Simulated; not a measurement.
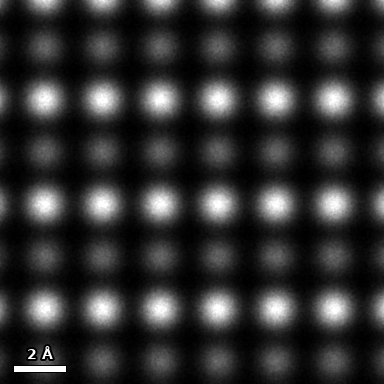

Z-contrast image of a crystal. Simulated incoherent Z contrast: every atom adds Z^1.6 spread by a probe of 1.08 Å full width; channelling and multiple scattering are left out. Shot noise was added.

Give the net of the columns and its spacings.

The pattern repeats on a rectangular net of 2.2 × 4.0 Å.

What is the plane group of the image?

p2mm: mirror lines in two perpendicular directions, with twofold points where they cross.

How many columns does the smallest repeating cell hold, and how many levels of brightness?

2 columns in the primitive cell of 9.0 Å², with 2 levels of brightness (about 100, 40 % of the brightest, counted from the darkest point).

The crystal is ThGe2 (P6/mmm, No. 191) seen along [210]. Structure used: the geometry relaxed at fixed volume with DFT PBE, scalar-relativistic, plane waves, PAW; the starting structure was generated, so it need not be a known form of this composition.

Run time: a run of the PBE fixed-volume relaxation behind this (3 atoms in its input) needed 13 s (wall time) on 2 threads of Intel Xeon Platinum 8259CL (Skylake/Cascade Lake), with a peak memory of 0.49 GiB. The host was shared, so the time is rough. The program was a development build.
